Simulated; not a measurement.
# Al: a changed input and its effect

System: Al (1 atom in the cell).
Method of run A: DFT, PBE, plane waves, PAW, no spin polarisation.

The structure was made by a generator, so it may or may not be a known phase. Text and figures count atoms from 1; the logs count them from 0 in places.

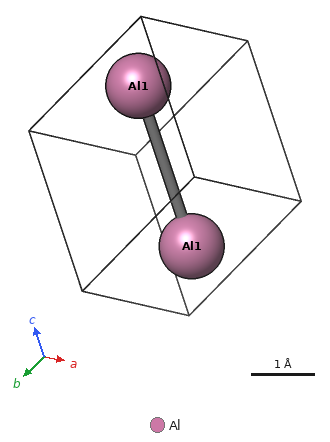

**Figure 1.** The input geometry (ball-and-stick view of the cell of the calculation, seen at an oblique angle; atoms are numbered from 1 in the order of the input).

**Input, run A**
```yaml
crystal:
  lattice:
    - [-1.3993226238, 1.3995191219, 1.9794210428]
    - [1.3993226238, -1.3995191219, 1.9794210428]
    - [1.3993226238, 1.3995191219, -1.9794210428]
  atoms:
    - { symbol: Al, position: [0.5, 0.5, 0.0] }
basis:
  ecutwfc: 420
kpoints:
  mp_grid: { grid: [26, 26, 26], shift: [0.5, 0.5, 0.5] }
hamiltonian:
  xc: pbe
scf:
  occupations: { method: gaussian, width: 0.1 }
output:
  forces: true
  eigenvalues: true
  stress: true
```

Command:
```bash
dft run input.yaml --threads 1 --pin off --max-ram 2560MiB --backend cpu --events-out ev --progress --plain --runs-dir out
```

Hardware: 1 thread of Arm Neoverse V1, 24 GiB of memory available, shared host.

**Output, shortened to warnings, some set-up lines, iterations and results (run A)**
```
Basis set: ecut = 420 eV, 307 PW (Γ), exchange–correlation on 40×40×40 points (8 copies of the dense FFT grid, shifted against one another)
Symmetry: 8 space group operations
k-points: 2470 of 17576
Initial density: superposition of atomic densities (neutral atoms: chi_scale 0, normalization atom), corrected by the library's trained network
[...]
SCF iter   1: F=—  HF=-537.487202 eV  |F-HF|=—  |Δ(HF+E_count)|=         —  Δρ=5.96e-4  dr2=2.44e-5  ethr=1.77e-3  ⟨swp⟩=4.8  Hψ=126804  notcnv=0
SCF iter   2: F=—  HF=-537.487226 eV  |F-HF|=—  |Δ(HF+E_count)|=   2.36e-5  Δρ=2.92e-4  dr2=4.89e-6  ethr=8.15e-7  ⟨swp⟩=2.1  Hψ=37417  notcnv=0  defer=5
SCF iter   3: F=-537.487235 eV  HF=-537.487235 eV  |F-HF|=5.22e-8  |Δ(HF+E_count)|=   9.16e-6  Δρ=2.20e-5  dr2=2.60e-8  ethr=1.63e-7  ⟨swp⟩=2.0  Hψ=17419  notcnv=0  defer=5
SCF iter   4: F=-537.487235 eV  HF=-537.487235 eV  |F-HF|=1.25e-10  |Δ(HF+E_count)|=   5.36e-8  Δρ=2.36e-6  dr2=6.48e-10  ethr=8.68e-10  ⟨swp⟩=2.0  Hψ=17128  notcnv=0  defer=5
SCF iter   5: F=-537.487235 eV  HF=-537.487235 eV  |F-HF|=3.41e-13  |Δ(HF+E_count)|=  1.09e-10  Δρ=5.27e-8  dr2=2.32e-13  ethr=2.16e-11  ⟨swp⟩=1.0  Hψ=13709  notcnv=0  defer=5
SCF iter   6: F=-537.487235 eV  HF=-537.487235 eV  |F-HF|=0.00e0  |Δ(HF+E_count)|=  6.82e-13  Δρ=6.91e-9  dr2=5.56e-15  ethr=1.00e-12  ⟨swp⟩=2.1  Hψ=48092  notcnv=0
SCF 1 converged in 6 iterations: F = -537.487235 eV  dr2 = 5.56e-15
SCF converged after 6 iterations
Free energy (F): -537.487235 eV
Harris-Foulkes:  -537.487235 eV  (|F-HF|=0.00e0)
Internal energy: -537.485166 eV  (E = F + TS)
E sigma→0 (E₀):  -537.486201 eV
Entropy (-TS):   -0.002069 eV (-2.069 meV/atom)
Fermi energy:    8.621177 eV
--- Per-component energies (eV) ---
  E_band       = 12.029911
  E_kinetic    = 23.747108
  E_local      = 10.859244  (includes V_loc(G=0)·N_el)
  E_nonlocal   = 10.441233
  E_hartree    = 0.118859
  E_xc         = -40.147234
  E_vxc        = -29.499016  (∫ρ·V_xc dr)
  E_paw        = -467.450639  (= ΣΔE_a)
  E_vpaw       = -3.756373  (= ΣTr[D̂ρ^β])
  E_aug_tail   = -0.000002  (compensation charges beyond the density's cutoff)
  E_ewald      = -75.053734
  E_smearing   = -0.002069  (= −TS)
  E_closure    = 0.000000  (closes the sum)
  Σ components = -537.487235   (vs F -537.487235, Δ=0.00e0)
--- Forces (eV/Å), atoms counted from 1 ---
  atom   1  Al     0.00000000     0.00000000    -0.00000000
  max |Σ_I F_I| component: 3.70e-31 eV/Å
--- Stress (GPa, compression-positive) ---
        5.442268      -0.000000      -0.000000
       -0.000000       5.424774       0.000000
       -0.000000       0.000000       5.655391
  P = ⅓ Tr σ = 5.5075 GPa (55.075 kbar)
```

The input of run B differs as follows (lines with − go, lines with + come):
```diff
-    - [-1.3993226238, 1.3995191219, 1.9794210428]
-    - [1.3993226238, -1.3995191219, 1.9794210428]
-    - [1.3993226238, 1.3995191219, -1.9794210428]
+    - [-1.4426278525, 1.4428304316, 2.0406787396]
+    - [1.4426278525, -1.4428304316, 2.0406787396]
+    - [1.4426278525, 1.4428304316, -2.0406787396]
-  mp_grid: { grid: [26, 26, 26], shift: [0.5, 0.5, 0.5] }
+  mp_grid: { grid: [17, 17, 17] }
```

How does run B compare with run A?

With the same functional and potentials, run B lies 15.0 meV per atom lower (other lines of the input change too). The pressure goes from 5.51 to −2.19 GPa. The volume per atom goes from 15.51 to 16.99 Å³. The number of SCF iterations is the same. The irreducible k-points go from 2470 to 729. The plane waves at Γ go from 307 to 331. On the same kind of shared host run B took about 0.3 times as long.

**Output, shortened to warnings, some set-up lines, iterations and results (run B)**
```
Basis set: ecut = 420 eV, 331 PW (Γ), exchange–correlation on 40×40×40 points (8 copies of the dense FFT grid, shifted against one another)
Symmetry: 8 space group operations
k-points: 729 of 4913
Initial density: superposition of atomic densities (neutral atoms: chi_scale 0, normalization atom), corrected by the library's trained network
[...]
SCF iter   1: F=—  HF=-537.502141 eV  |F-HF|=—  |Δ(HF+E_count)|=         —  Δρ=4.54e-4  dr2=1.18e-5  ethr=1.77e-3  ⟨swp⟩=4.7  Hψ=37336  notcnv=0
SCF iter   2: F=—  HF=-537.502191 eV  |F-HF|=—  |Δ(HF+E_count)|=   5.04e-5  Δρ=2.27e-4  dr2=2.74e-6  ethr=3.94e-7  ⟨swp⟩=2.0  Hψ=11174  notcnv=0
SCF iter   3: F=-537.502202 eV  HF=-537.502202 eV  |F-HF|=6.29e-9  |Δ(HF+E_count)|=   1.02e-5  Δρ=1.42e-5  dr2=3.53e-8  ethr=9.13e-8  ⟨swp⟩=2.0  Hψ=5115  notcnv=0
SCF iter   4: F=-537.502202 eV  HF=-537.502202 eV  |F-HF|=1.45e-9  |Δ(HF+E_count)|=   3.92e-9  Δρ=4.79e-6  dr2=4.37e-9  ethr=1.18e-9  ⟨swp⟩=1.0  Hψ=4031  notcnv=0
SCF iter   5: F=-537.502202 eV  HF=-537.502202 eV  |F-HF|=6.25e-12  |Δ(HF+E_count)|=   1.30e-9  Δρ=3.30e-7  dr2=2.23e-11  ethr=1.46e-10  ⟨swp⟩=1.0  Hψ=4045  notcnv=0
SCF iter   6: F=-537.502202 eV  HF=-537.502202 eV  |F-HF|=2.27e-13  |Δ(HF+E_count)|=  2.84e-12  Δρ=6.49e-8  dr2=8.64e-13  ethr=1.00e-12  ⟨swp⟩=2.0  Hψ=14440  notcnv=0
SCF 1 converged in 6 iterations: F = -537.502202 eV  dr2 = 8.64e-13
SCF converged after 6 iterations
Free energy (F): -537.502202 eV
Harris-Foulkes:  -537.502202 eV  (|F-HF|=2.27e-13)
Internal energy: -537.499665 eV  (E = F + TS)
E sigma→0 (E₀):  -537.500933 eV
Entropy (-TS):   -0.002537 eV (-2.537 meV/atom)
Fermi energy:    7.638976 eV
--- Per-component energies (eV) ---
  E_band       = 9.904141
  E_kinetic    = 22.325277
  E_local      = 9.438690  (includes V_loc(G=0)·N_el)
  E_nonlocal   = 10.263366
  E_hartree    = 0.100040
  E_xc         = -39.539502
  E_vxc        = -28.705857  (∫ρ·V_xc dr)
  E_paw        = -467.286785  (= ΣΔE_a)
  E_vpaw       = -3.617413  (= ΣTr[D̂ρ^β])
  E_aug_tail   = -0.000002  (compensation charges beyond the density's cutoff)
  E_ewald      = -72.800749
  E_smearing   = -0.002537  (= −TS)
  E_closure    = 0.000000  (closes the sum)
  Σ components = -537.502202   (vs F -537.502202, Δ=0.00e0)
--- Forces (eV/Å), atoms counted from 1 ---
  atom   1  Al     0.00000000     0.00000000    -0.00000000
  max |Σ_I F_I| component: 9.86e-32 eV/Å
--- Stress (GPa, compression-positive) ---
       -2.185404       0.000000       0.000000
        0.000000      -2.189977       0.000000
        0.000000       0.000000      -2.180022
  P = ⅓ Tr σ = -2.1851 GPa (-21.851 kbar)
```

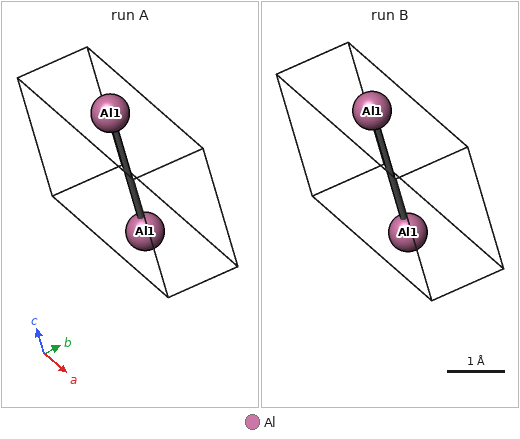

**Figure 2.** The two input geometries at one scale (ball-and-stick view of the cell of the calculation, seen slightly off an axis). No atom moves by more than 0.005 Å relative to the cell. Cell: a = b = c 2.799 → 2.886 Å (+3.1 %). Volume +9.6 %. Among the contacts that change: Al1–Al1 2.799 → 2.885 Å.

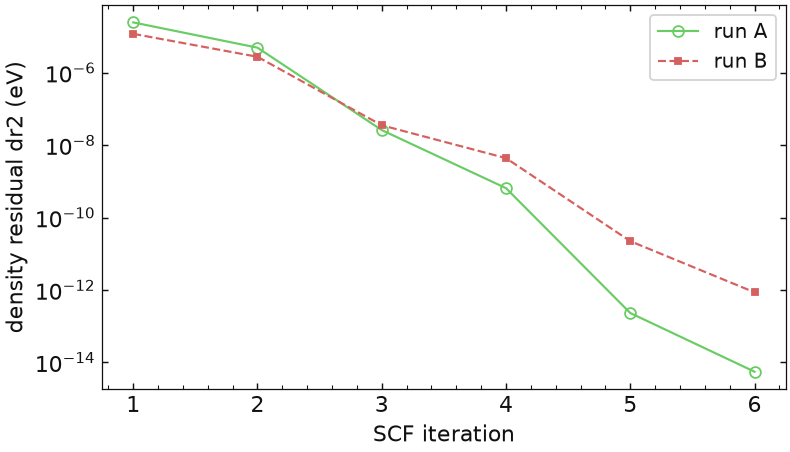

**Figure 3.** Convergence of the two runs: density residual dr2 against the SCF iteration. Run A takes 6 iterations in all, and run B takes 6.

**The two runs side by side**

| quantity | run A | run B |
| --- | --- | --- |
| outcome | converged | converged |
| free energy per atom (eV) | −537.4872 | −537.5022 |
| energy per atom, smearing taken to zero (eV) | −537.4862 | −537.5009 |
| gap on the mesh (eV) | 0.00 | 0.00 |
| pressure (GPa) | 5.51 | −2.19 |
| volume per atom (Å³) | 15.51 | 16.99 |
| largest force (eV/Å) | 0.000 | 0.000 |
| SCF iterations | 6 | 6 |
| irreducible k-points | 2470 | 729 |
| plane waves at Γ | 307 | 331 |
| wall time (shared host) | 17 s | 5 s |

For run A: The cell is under a pressure of 5.5 GPa at this level, so it is not at its volume of zero pressure. For run B: These settings are looser than, or depart from, a standard set-up, so the numbers are not reference values for this system.
